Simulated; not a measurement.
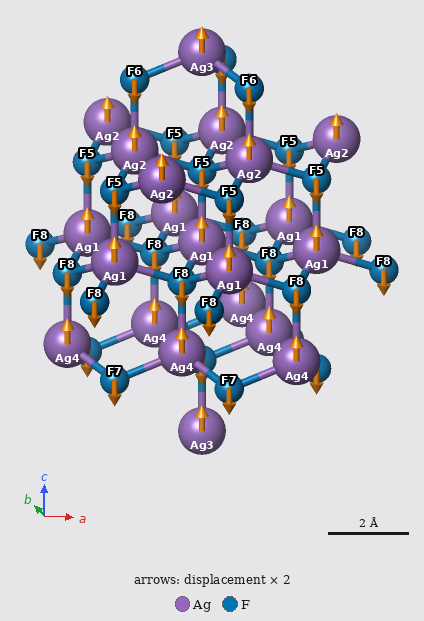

A relaxation of a crystal of AgF (built on the 4H polytype type). The starting structure is drawn; orange arrows show the displacements (the part carried along by the change of the cell is left out), magnified 2 times.

Style: ball-and-stick. Shown: the atoms within 5.0 Å of the atom that moves most (axes of the cell of the calculation), slightly off an axis.

Theory: DFT, PBEsol, plane waves, PAW. Set-up: plane-wave cutoff 420 eV; k-point mesh 9 × 9 × 2; occupations fermi dirac; smearing width 0.03 eV; no spin polarisation; cell and atoms relaxed; force threshold 0.01 eV/Å; at most 120 steps.

**What happened in the run?**

The energy falls by 2870 meV per atom in 26 accepted moves (31 points after the start). Largest force component: 0.15 eV/Å at the start, 0.00064 eV/Å at the end. The pressure goes from 188.09 to 0.01 GPa. The line search rejected the trial step at point 12 of the run, counted from 0. The SCF was repeated 4 times at an unchanged geometry on a basis and grid sized afresh for the cell, which shifted the energy by 266 meV per atom at most. The largest moves relative to the cell, 0.34 Å, are those of 8 atoms (Ag1, Ag2, Ag3, Ag4 and others). Ag1 goes along +c. Largest moves by element: Ag 0.34 Å, F 0.34 Å. The drawn cell changes as follows: a = b 2.997 → 3.016 Å (+0.6 %), c 9.789 → 14.955 Å (+52.8 %); the volume changes by +54.7 %. Some distances before and after: Ag1–F8 1.836 → 2.374 Å, Ag1–F5 1.836 → 2.125 Å. Among the angles between lasting bonds that change: Ag3–F6–Ag3 109.5° → 78.9°, F5–Ag2–F5 109.5° → 78.9°, Ag2–F6–Ag3 109.5° → 132.8°. The space group stays P6_3mc (No. 186).

Time and hardware: the PBEsol relaxation behind this (8 atoms in its input) needed 87 s on 4 threads of Arm Neoverse V2, with a peak memory of 0.51 GiB. Launch command: `dft run input.yaml --threads 4 --pin off --max-ram 4608MiB --backend cpu --events-out ev --progress --plain --runs-dir out`. The host was shared, so the time is rough. The program was a development build.
